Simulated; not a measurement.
Single-point calculation, with input and output: VI3 (part 2 of 2)

Continued. System: VI3 (8 atoms in the cell). Method: DFT, PBE, plane waves, PAW, Ueff = 1 eV on V d, spin-polarised; cutoff 420 eV, 6×6×3 k-mesh, Gaussian smearing of 0.05 eV, collinear spins. The structure was built on a prototype by a generator; it need not be a known phase.

Geometry of the input (Å; fractional positions):
```
5.7329  0.0000  5.7329
0.0000  5.7329  5.7329
0.0000  0.0000  11.4659
V  0.0000  0.0000  0.0000
I  0.5000  0.0000  0.7500
I  0.0000  0.0000  0.2500
I  0.0000  0.5000  0.7500
V  0.0000  0.0000  0.5000
I  0.5000  0.0000  0.2500
I  0.0000  0.0000  0.7500
I  0.0000  0.5000  0.2500
```

**Log, continued**
```
  k-point 1 ↑: bands = ["-62.1740", "-59.7921", "-41.2977", "-41.2975", "-41.2975", "-41.2975", "-41.2970", "-41.2970", "-41.2520", "-41.2519", "-41.2519", "-41.2516", "-41.2514", "-41.2514", "-41.2511", "-41.2511", "-41.2509", "-41.2506", "-41.2506", "-41.2505", "-41.1438", "-41.1437", "-41.1436", "-41.1436", "-41.1436", "-41.1436", "-41.1435", "-41.1435", "-41.1435", "-41.1435", "-41.1433", "-41.1430", "-36.0226", "-36.0226", "-36.0226", "-33.6642", "-33.6642", "-33.6642", "-9.1797", "-8.8823", "-8.6676", "-8.6676", "-8.5688", "-8.5688", "-1.4719", "-0.5784", "0.0268", "0.0268", "0.3632", "0.3632", "0.4790", "0.5799", "0.5799", "1.3928", "1.4524", "1.4524", "2.2796", "2.2823", "2.2823", "2.5135", "2.5482", "2.5482", "2.6161", "2.6161", "2.7061", "4.3017", "4.3017", "5.4871", "5.5434", "5.5434", "5.7680", "5.7680", "6.4927", "7.8767", "8.4742", "8.6741", "9.6404", "9.6404", "9.9321", "10.0556"]
  k-point 2 ↑: bands = ["-62.1740", "-59.7921", "-41.2978", "-41.2978", "-41.2976", "-41.2975", "-41.2969", "-41.2968", "-41.2522", "-41.2520", "-41.2520", "-41.2514", "-41.2514", "-41.2514", "-41.2511", "-41.2511", "-41.2511", "-41.2505", "-41.2505", "-41.2503", "-41.1438", "-41.1437", "-41.1437", "-41.1436", "-41.1436", "-41.1436", "-41.1435", "-41.1435", "-41.1434", "-41.1434", "-41.1434", "-41.1429", "-36.0226", "-36.0226", "-36.0226", "-33.6642", "-33.6642", "-33.6642", "-9.2673", "-8.7372", "-8.7166", "-8.7166", "-8.5559", "-8.5148", "-1.7745", "-0.2534", "-0.1489", "-0.1489", "0.2588", "0.3939", "0.3939", "0.4477", "0.4580", "1.8101", "1.8101", "2.0252", "2.0460", "2.2851", "2.2851", "2.3027", "2.5841", "2.5841", "2.7761", "2.7761", "2.9515", "3.9581", "4.1087", "5.4996", "5.5424", "5.5424", "5.7268", "6.0168", "6.4310", "7.9951", "8.2749", "8.4006", "8.4006", "8.8204", "9.6815", "9.9452"]
  k-point 9 ↓: bands = ["-62.1739", "-59.7921", "-41.2978", "-41.2978", "-41.2976", "-41.2973", "-41.2970", "-41.2969", "-41.2520", "-41.2517", "-41.2513", "-41.2513", "-41.2513", "-41.2513", "-41.2512", "-41.2512", "-41.2512", "-41.2512", "-41.2508", "-41.2504", "-41.1437", "-41.1437", "-41.1437", "-41.1436", "-41.1436", "-41.1436", "-41.1436", "-41.1435", "-41.1434", "-41.1434", "-41.1433", "-41.1432", "-36.0226", "-36.0226", "-36.0226", "-33.6642", "-33.6642", "-33.6642", "-9.0298", "-8.9164", "-8.7319", "-8.7268", "-8.6255", "-8.5401", "-1.0472", "-0.6609", "0.1149", "0.2173", "0.2618", "0.3647", "0.3976", "0.6987", "0.9503", "1.4325", "1.5193", "1.5940", "1.6077", "1.7382", "1.8820", "2.0657", "2.2360", "2.5829", "2.7815", "2.8359", "2.8927", "3.8386", "4.1205", "5.1078", "5.5469", "5.6614", "5.7263", "5.9799", "8.5740", "8.8792", "9.1919", "9.2630", "9.3797", "9.7813", "10.0935", "10.1395"]
Occupation matrices written to [file]
```

**File rho_z.tsv**
```
# z_ang	rho[e/angstrom^3]	rho_spin[e/angstrom^3]
# format = dft-planar-average/11
# lattice	5.732934621	0.000000000	5.732934621
# lattice	0.000000000	5.732934621	5.732934621
# lattice	0.000000000	0.000000000	11.465869243
# sites	8
# site	23	0.000000000	0.000000000	0.000000000
# site	53	2.866467311	0.000000000	11.465869243
# site	53	0.000000000	0.000000000	2.866467311
# site	53	0.000000000	2.866467311	11.465869243
# site	23	0.000000000	0.000000000	5.732934621
# site	53	2.866467311	0.000000000	5.732934621
# site	53	0.000000000	0.000000000	8.599401932
# site	53	0.000000000	2.866467311	5.732934621
0.000000	2.649289e-1	4.941513e-2
0.143323	2.589856e-1	4.746742e-2
0.286647	2.424873e-1	4.226125e-2
0.429970	2.189633e-1	3.534672e-2
0.573293	1.931096e-1	2.838707e-2
0.716617	1.696254e-1	2.247402e-2
0.859940	1.521245e-1	1.790358e-2
1.003264	1.426664e-1	1.440045e-2
1.146587	1.419541e-1	1.155220e-2
1.289910	1.493787e-1	9.137907e-3
1.433234	1.634819e-1	7.151724e-3
1.576557	1.846162e-1	5.616584e-3
1.719880	2.181296e-1	4.460849e-3
1.863204	2.729683e-1	3.567371e-3
2.006527	3.549139e-1	2.856873e-3
2.149850	4.607359e-1	2.284213e-3
2.293174	5.784665e-1	1.799209e-3
2.436497	6.919794e-1	1.349645e-3
2.579821	7.855345e-1	9.044662e-4
2.723144	8.467168e-1	4.543949e-4
2.866467	8.679392e-1	-3.257425e-19
3.009791	8.467168e-1	-4.543949e-4
3.153114	7.855345e-1	-9.044662e-4
3.296437	6.919794e-1	-1.349645e-3
3.439761	5.784665e-1	-1.799209e-3
3.583084	4.607359e-1	-2.284213e-3
3.726408	3.549139e-1	-2.856873e-3
3.869731	2.729683e-1	-3.567371e-3
4.013054	2.181296e-1	-4.460849e-3
4.156378	1.846162e-1	-5.616584e-3
4.299701	1.634819e-1	-7.151724e-3
4.443024	1.493787e-1	-9.137907e-3
4.586348	1.419541e-1	-1.155220e-2
4.729671	1.426664e-1	-1.440045e-2
4.872994	1.521245e-1	-1.790358e-2
5.016318	1.696254e-1	-2.247402e-2
5.159641	1.931096e-1	-2.838707e-2
5.302965	2.189633e-1	-3.534672e-2
5.446288	2.424873e-1	-4.226125e-2
5.589611	2.589856e-1	-4.746742e-2
5.732935	2.649289e-1	-4.941513e-2
5.876258	2.589856e-1	-4.746742e-2
6.019581	2.424873e-1	-4.226125e-2
6.162905	2.189633e-1	-3.534672e-2
6.306228	1.931096e-1	-2.838707e-2
6.449551	1.696254e-1	-2.247402e-2
6.592875	1.521245e-1	-1.790358e-2
6.736198	1.426664e-1	-1.440045e-2
6.879522	1.419541e-1	-1.155220e-2
7.022845	1.493787e-1	-9.137907e-3
7.166168	1.634819e-1	-7.151724e-3
7.309492	1.846162e-1	-5.616584e-3
7.452815	2.181296e-1	-4.460849e-3
7.596138	2.729683e-1	-3.567371e-3
7.739462	3.549139e-1	-2.856873e-3
7.882785	4.607359e-1	-2.284213e-3
8.026108	5.784665e-1	-1.799209e-3
8.169432	6.919794e-1	-1.349645e-3
8.312755	7.855345e-1	-9.044662e-4
8.456079	8.467168e-1	-4.543949e-4
8.599402	8.679392e-1	2.949030e-19
8.742725	8.467168e-1	4.543949e-4
8.886049	7.855345e-1	9.044662e-4
9.029372	6.919794e-1	1.349645e-3
9.172695	5.784665e-1	1.799209e-3
9.316019	4.607359e-1	2.284213e-3
9.459342	3.549139e-1	2.856873e-3
9.602665	2.729683e-1	3.567371e-3
9.745989	2.181296e-1	4.460849e-3
9.889312	1.846162e-1	5.616584e-3
10.032636	1.634819e-1	7.151724e-3
10.175959	1.493787e-1	9.137907e-3
10.319282	1.419541e-1	1.155220e-2
10.462606	1.426664e-1	1.440045e-2
10.605929	1.521245e-1	1.790358e-2
10.749252	1.696254e-1	2.247402e-2
10.892576	1.931096e-1	2.838707e-2
11.035899	2.189633e-1	3.534672e-2
11.179223	2.424873e-1	4.226125e-2
11.322546	2.589856e-1	4.746742e-2
```

**File v_z.tsv**
```
# z_ang	v_es[eV]	v_tot_up[eV]	v_tot_dn[eV]
# format = dft-planar-average/11
# xc	pbe
# density_cutoff_ev	1680
# datasets	V=:simpson_from_first_knot:soft	I=:simpson_from_first_knot:soft
# lattice	5.732934621	0.000000000	5.732934621
# lattice	0.000000000	5.732934621	5.732934621
# lattice	0.000000000	0.000000000	11.465869243
# sites	8
# site	23	0.000000000	0.000000000	0.000000000
# site	53	2.866467311	0.000000000	11.465869243
# site	53	0.000000000	0.000000000	2.866467311
# site	53	0.000000000	2.866467311	11.465869243
# site	23	0.000000000	0.000000000	5.732934621
# site	53	2.866467311	0.000000000	5.732934621
# site	53	0.000000000	0.000000000	8.599401932
# site	53	0.000000000	2.866467311	5.732934621
0.000000	6.061573e0	1.728208e-2	2.479443e-1
0.143323	6.050556e0	-1.889747e-3	2.249491e-1
0.286647	6.018235e0	-5.865063e-2	1.577603e-1
0.429970	5.966428e0	-1.525225e-1	4.972434e-2
0.573293	5.896194e0	-2.855103e-1	-9.761790e-2
0.716617	5.804259e0	-4.629370e-1	-2.870498e-1
0.859940	5.673014e0	-7.029012e-1	-5.357922e-1
1.003264	5.474232e0	-1.034236e0	-8.730784e-1
1.146587	5.194582e0	-1.469656e0	-1.313354e0
1.289910	4.850762e0	-1.989290e0	-1.839628e0
1.433234	4.481617e0	-2.552255e0	-2.412736e0
1.576557	4.130503e0	-3.116019e0	-2.988337e0
1.719880	3.835043e0	-3.640368e0	-3.522760e0
1.863204	3.627832e0	-4.081759e0	-3.972168e0
2.006527	3.530706e0	-4.403076e0	-4.303427e0
2.149850	3.539691e0	-4.594287e0	-4.510139e0
2.293174	3.630266e0	-4.668802e0	-4.604714e0
2.436497	3.766578e0	-4.656538e0	-4.612758e0
2.579821	3.906562e0	-4.600743e0	-4.574257e0
2.723144	4.010149e0	-4.545183e0	-4.532779e0
2.866467	4.048208e0	-4.519440e0	-4.519440e0
3.009791	4.010149e0	-4.532779e0	-4.545183e0
3.153114	3.906562e0	-4.574257e0	-4.600743e0
3.296437	3.766578e0	-4.612758e0	-4.656538e0
3.439761	3.630266e0	-4.604714e0	-4.668802e0
3.583084	3.539691e0	-4.510139e0	-4.594287e0
3.726408	3.530706e0	-4.303427e0	-4.403076e0
3.869731	3.627832e0	-3.972168e0	-4.081759e0
4.013054	3.835043e0	-3.522760e0	-3.640368e0
4.156378	4.130503e0	-2.988337e0	-3.116019e0
4.299701	4.481617e0	-2.412736e0	-2.552255e0
4.443024	4.850762e0	-1.839628e0	-1.989290e0
4.586348	5.194582e0	-1.313354e0	-1.469656e0
4.729671	5.474232e0	-8.730784e-1	-1.034236e0
4.872994	5.673014e0	-5.357922e-1	-7.029012e-1
5.016318	5.804259e0	-2.870498e-1	-4.629370e-1
5.159641	5.896194e0	-9.761790e-2	-2.855103e-1
5.302965	5.966428e0	4.972434e-2	-1.525225e-1
5.446288	6.018235e0	1.577603e-1	-5.865063e-2
5.589611	6.050556e0	2.249491e-1	-1.889747e-3
5.732935	6.061573e0	2.479443e-1	1.728208e-2
5.876258	6.050556e0	2.249491e-1	-1.889747e-3
6.019581	6.018235e0	1.577603e-1	-5.865063e-2
6.162905	5.966428e0	4.972434e-2	-1.525225e-1
6.306228	5.896194e0	-9.761790e-2	-2.855103e-1
6.449551	5.804259e0	-2.870498e-1	-4.629370e-1
6.592875	5.673014e0	-5.357922e-1	-7.029012e-1
6.736198	5.474232e0	-8.730784e-1	-1.034236e0
6.879522	5.194582e0	-1.313354e0	-1.469656e0
7.022845	4.850762e0	-1.839628e0	-1.989290e0
7.166168	4.481617e0	-2.412736e0	-2.552255e0
7.309492	4.130503e0	-2.988337e0	-3.116019e0
7.452815	3.835043e0	-3.522760e0	-3.640368e0
7.596138	3.627832e0	-3.972168e0	-4.081759e0
7.739462	3.530706e0	-4.303427e0	-4.403076e0
7.882785	3.539691e0	-4.510139e0	-4.594287e0
8.026108	3.630266e0	-4.604714e0	-4.668802e0
8.169432	3.766578e0	-4.612758e0	-4.656538e0
8.312755	3.906562e0	-4.574257e0	-4.600743e0
8.456079	4.010149e0	-4.532779e0	-4.545183e0
8.599402	4.048208e0	-4.519440e0	-4.519440e0
8.742725	4.010149e0	-4.545183e0	-4.532779e0
8.886049	3.906562e0	-4.600743e0	-4.574257e0
9.029372	3.766578e0	-4.656538e0	-4.612758e0
9.172695	3.630266e0	-4.668802e0	-4.604714e0
9.316019	3.539691e0	-4.594287e0	-4.510139e0
9.459342	3.530706e0	-4.403076e0	-4.303427e0
9.602665	3.627832e0	-4.081759e0	-3.972168e0
9.745989	3.835043e0	-3.640368e0	-3.522760e0
9.889312	4.130503e0	-3.116019e0	-2.988337e0
10.032636	4.481617e0	-2.552255e0	-2.412736e0
10.175959	4.850762e0	-1.989290e0	-1.839628e0
10.319282	5.194582e0	-1.469656e0	-1.313354e0
10.462606	5.474232e0	-1.034236e0	-8.730784e-1
10.605929	5.673014e0	-7.029012e-1	-5.357922e-1
10.749252	5.804259e0	-4.629370e-1	-2.870498e-1
10.892576	5.896194e0	-2.855103e-1	-9.761790e-2
11.035899	5.966428e0	-1.525225e-1	4.972434e-2
11.179223	6.018235e0	-5.865063e-2	1.577603e-1
11.322546	6.050556e0	-1.889747e-3	2.249491e-1
```

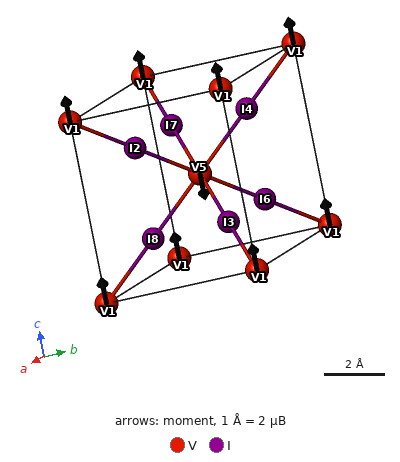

Fig. 1: Magnetic moments of the sites as black arrows (ball-and-stick view of the reduced cell, seen slightly off an axis; atoms are numbered from 1 in the order of the input); small moments hardly show. The run is collinear, so the axis drawn is arbitrary. Site moments: V1 (2.42 μB); V5 (−2.42 μB). They are counted near the atoms and needn't add up to the moment of the cell.

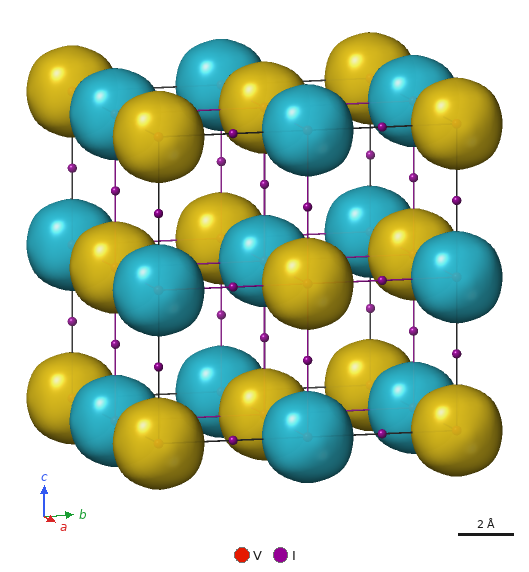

Fig. 2: Isosurfaces of the spin density (up minus down) at +0.01 (yellow) and −0.01 e/Å³ (cyan), seen slightly off an axis. Sticks mark near contacts. The outline is the cell set on symmetry axes of the magnetic structure. The cell of the calculation (8 atoms) carries 0.0 μB net. In a PAW calculation such maps are meaningful between the atoms, not at the nuclei.

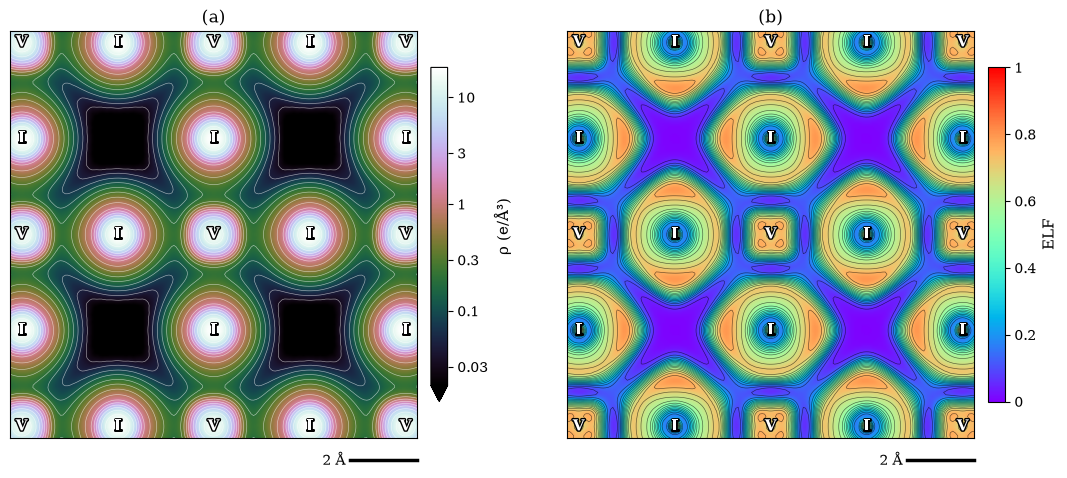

Fig. 3: (a) valence electron density; (b) electron localisation function on the (001) plane of the conventional cell of the magnetic structure. V–I (2.87 Å): the density is about 0.28 e/Å³ at the midpoint, with its minimum of 0.22 e/Å³ about 1.2 Å from V; the ELF is about 0.60 at the midpoint (a polar contact without a shared pair, in a metal). Away from the nuclei the density in this plane falls to 0.004 e/Å³ at its lowest. The strong features right at V lie inside the PAW spheres (semicore, d or f shells) and say nothing about bonding.

**Summary**

```csv
quantity,value
outcome,converged
space group (tolerance 0.01 Å),Pm-3m (221)
electrons treated,128
free energy,−50902.1453 eV
Fermi energy,2.814 eV
net moment of the cell,0.00 μB
integrated absolute moment,5.94 μB
pressure,−1.51 GPa
largest force (length of the vector),under 0.001 eV/Å
wall time,44 s (CPU time 87 s)
peak memory,1.4 GiB
```

Settings chosen away from the usual ones: hamiltonian.hubbard = {"sites": [{"species": "V", "l": "d", "u_eff": 1.0}], "double_counting": "fll"}. Notes on the run: the search outside the symmetry group is no proof of a minimum; the exchange-correlation potential is rough where the density is thin.

Hardware used: 2 threads of Arm Neoverse V2. The host was shared with other jobs. The program was a development build.
